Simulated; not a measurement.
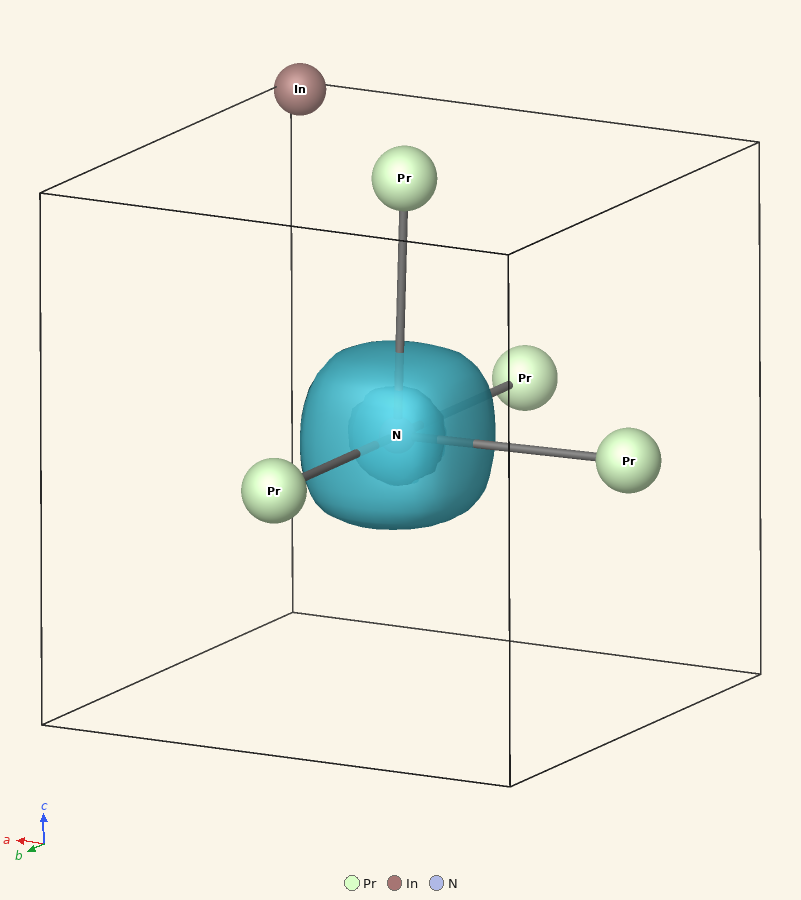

Pr$_{3}$InN. Isosurface of the ELF at 0.7 (cyan), seen at an oblique angle. Core shells are left out. Sticks mark near contacts.

Space group P1; a generated structure, not necessarily the stable one; computed pressure about 7 GPa in this cell; the SCF solution may not be the lowest one; Hubbard U of 4.96 eV on Pr f only; site moments Pr: +1.9 μB (×2) and −1.9 μB in one cell of 5 atoms (ferrimagnetic (opposed moments on unlike sites) in this solution); spin-polarised.

Theory: DFT, PAW plane waves, PBE+U.

In a PAW calculation such maps are meaningful between the atoms, not at the nuclei.

```yaml
crystal:
  lattice:
    - [-4.83709, -0.01434, 0.01612]
    - [-0.01434, -4.89177, 0.01649]
    - [-0.01612, -0.01649, 5.02043]
  atoms:
    - { symbol: Pr, position: [0.47762, 0.52272, 0.98689] }
    - { symbol: Pr, position: [0.00975, 0.50620, 0.50774] }
    - { symbol: Pr, position: [0.50224, 0.00005, 0.49833] }
    - { symbol: In, position: [0.96959, 0.02058, 0.99087] }
    - { symbol: N, position: [0.51046, 0.49288, 0.49436] }
```

Describe the localisation domains.

The ELF exceeds this value in one region wrapped around N (its valence shell), counted in one cell of 5 atoms. Any copies at cell faces, edges or corners count once. Profiles from the grid: Pr–N (2.41 Å): the ELF is about 0.20 at the midpoint; no localised pair shows between them. Pr–In (3.36 Å): the ELF is about 0.25 at the midpoint: no shared electron pair shows on this line.

Timing: the run behind this (5 atoms in its input) took 41 s (wall time) on one thread (processor not recorded). The program was a development build.
